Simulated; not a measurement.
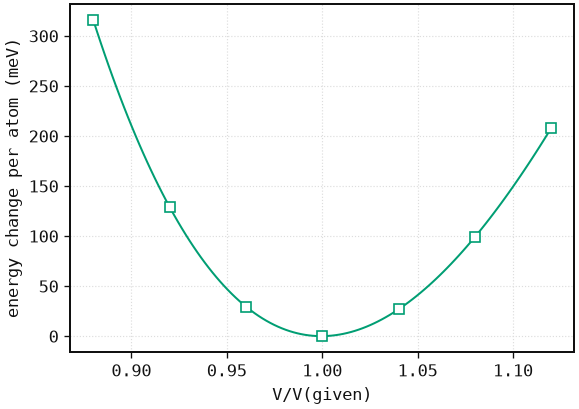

The picture above shows the energy change per atom against V/V(given) for Re, space group P6/mmm (No. 191).

Structure:
```cif
data_structure
_symmetry_space_group_name_H-M 'P 1'
_symmetry_Int_Tables_number 1
_cell_length_a 4.3187
_cell_length_b 4.3187
_cell_length_c 2.7038
_cell_angle_alpha 90.000
_cell_angle_beta 90.000
_cell_angle_gamma 120.000
_cell_volume 43.67
loop_
_atom_site_label
_atom_site_type_symbol
_atom_site_fract_x
_atom_site_fract_y
_atom_site_fract_z
_atom_site_occupancy
Re1 Re 0.00000 0.00000 0.00000 1
Re2 Re 0.33333 0.66667 0.50000 1
Re3 Re 0.66667 0.33333 0.50000 1
```

Computed with an electronic-structure code: plane-wave DFT, scalar-relativistic PAW made under PBE with cores redone for the functional, no dispersion; the given relaxed cell is scaled uniformly, energy at zero smearing counts from the unscaled cell, pressure at the given Fermi-Dirac smearing is positive in compression. Level: LDA, no spin polarisation.

wave cutoff 420 eV; smearing width 0.1 eV; k mesh 10×10×13.

V(given) is 14.56 Å³/atom.

From this curve and the settings, what does the calculation give for the pressure at the same points?

The pressure falls from 65.27 GPa at V/V(given) 0.88 to −34.05 GPa at 1.12, and changes sign near 1.00.

```
V/V(given)  pressure (GPa)
      0.88           65.27
      0.92           38.70
      0.96           17.28
      1.00            0.01
      1.04          -13.90
      1.08          -25.08
      1.12          -34.05
```

Cost: 7 timed runs behind this (inputs of 3 atoms) needed 2.4 to 3.9 s of wall time each (median 3 s), on 2 threads of Arm Neoverse V1. The hosts were shared, so the times are rough. The program was a development build.
